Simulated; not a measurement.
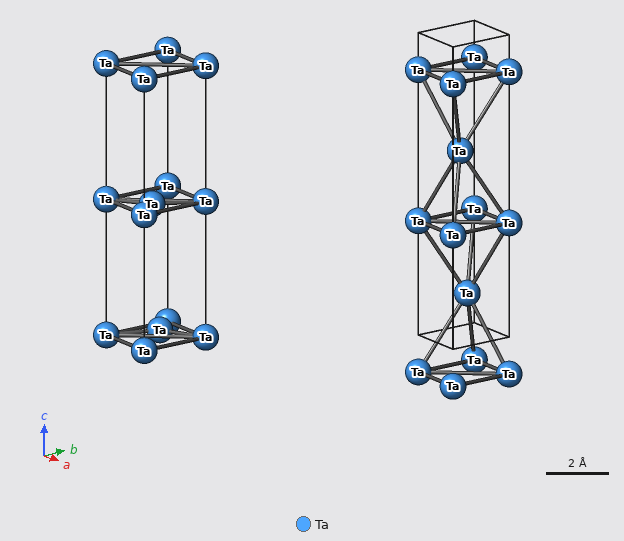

Two geometries of solid Ta (built on the C_186 type) (coarse preliminary run), drawn at one scale. One is the start of a relaxation, the other its converged end. Style: ball-and-stick. Shown: the cell of the calculation, slightly off an axis.

Theory: DFT PBE, scalar-relativistic, plane waves, PAW. Set-up: plane-wave cutoff 420 eV; k-point mesh 6 × 6 × 2; occupations gaussian; smearing width 0.1 eV; no spin polarisation; cell and atoms relaxed; force threshold 0.04 eV/Å; at most 70 steps.

Which geometry has the lower energy?

The right one is the relaxed one. Case: C type (P6_3mc, No. 186). The largest moves relative to the cell, 1.21 Å, are those of Ta atoms. Cell: a = b 3.235 → 2.957 Å (−8.6 %), c 8.892 → 9.901 Å (+11.3 %). Volume −7.0 %. Among the contacts that change: Ta–Ta 4.782 → 3.007 Å, Ta–Ta 1.868 → 3.007 Å, Ta–Ta 3.235 → 2.957 Å. New near contacts form: Ta–Ta (4.78 → 3.01 Å). The space group (tolerance 0.01 Å) goes from P6_3mc (No. 186) to P6_3/mmc (No. 194). After 22 accepted moves (23 points after the start) the energy has fallen by 11716 meV per atom. Largest force component: 0.99 eV/Å at the start, 0.0019 eV/Å at the end. Pressure: 199.11 GPa at the start and 0.11 GPa at the end. The SCF was repeated once at an unchanged geometry on a basis and grid sized afresh for the cell, which shifted the energy by 0.5 meV per atom at most.

The PBE cell relaxation behind this (4 atoms in its input) took 89 s of wall time on one thread (processor not recorded). The program was a development build.
